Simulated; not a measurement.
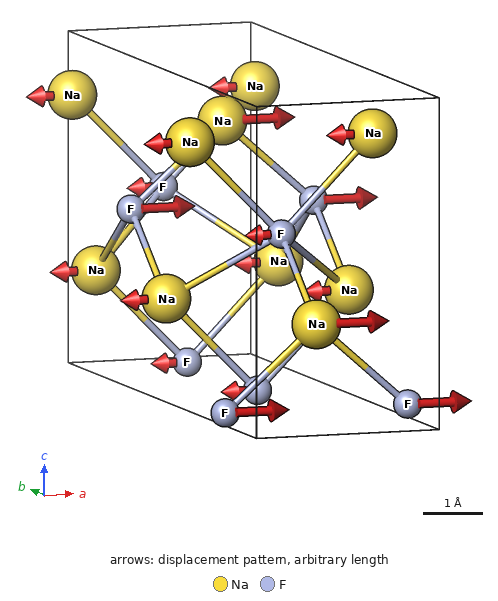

The lowest optical mode of solid NaF (a generated structure), space group Amm2 (No. 38), at the zone centre. The red arrows give the relative displacements of the atoms. Style: ball-and-stick. Shown: the conventional cell (2 times the calculation's cell), slightly off an axis. Lengths and directions refer to the drawn axes.

Theory: DFT PBE, scalar-relativistic, plane waves, PAW.

The input:
```yaml
crystal:
  lattice:
    - [5.6340792016, 0.0, 0.0250460085]
    - [0.0, 3.2787352695, 0.0]
    - [-2.7878923487, 0.0, 4.8979463848]
  atoms:
    - { symbol: Na, position: [0.5408574914, 0.5, 0.874139154] }
    - { symbol: Na, position: [0.8341192919, 0.0, 0.5418116439] }
    - { symbol: Na, position: [0.2085047562, 0.0, 0.1674142372] }
    - { symbol: F, position: [0.7941750572, 0.0, 0.1275592047] }
    - { symbol: F, position: [0.1248258605, 0.5, 0.8308953547] }
    - { symbol: F, position: [0.4975175428, 0.5, 0.4581804054] }
basis:
  ecutwfc: 420
kpoints:
  mp_grid: { grid: [6, 8, 6] }
hamiltonian:
  xc: pbe
scf:
  occupations: { method: fixed }
output:
  eigenvalues: true
phonons:
  method: dfpt
  dielectric: true
  rigid_motions: translations
  eigenvectors: true
```

Launched with:
```bash
dft run input.yaml --threads 1 --pin off --max-ram 2560MiB --backend cpu --events-out ev --progress --plain --runs-dir out
```

Frequencies are those without the non-analytic (LO–TO) term.

> Is the structure stable against all modes at this point?

Yes: this softest mode has a real frequency, and so have all others here. That speaks for this wave vector alone: the rest of the zone isn't judged here. This is the B₁ mode at 11.8 meV, the lowest optical level, infrared- and Raman-active by symmetry. The Na (2b) and F (2a) sublattices move against the Na (4d) and F (4e) sublattices, along a; the F–Na bond lengths don't change to first order, so for these it is a bending, tilting or sliding motion; the kinetic energy is shared as Na 56 %, F 44 %. Its infrared intensity is 0.0012 (D/Å)²/amu.

The PBE phonon run behind this needed 15 min on one thread of Arm Neoverse V1, with a peak memory of 1.5 GiB. The host was shared with other jobs. The program was a development build.
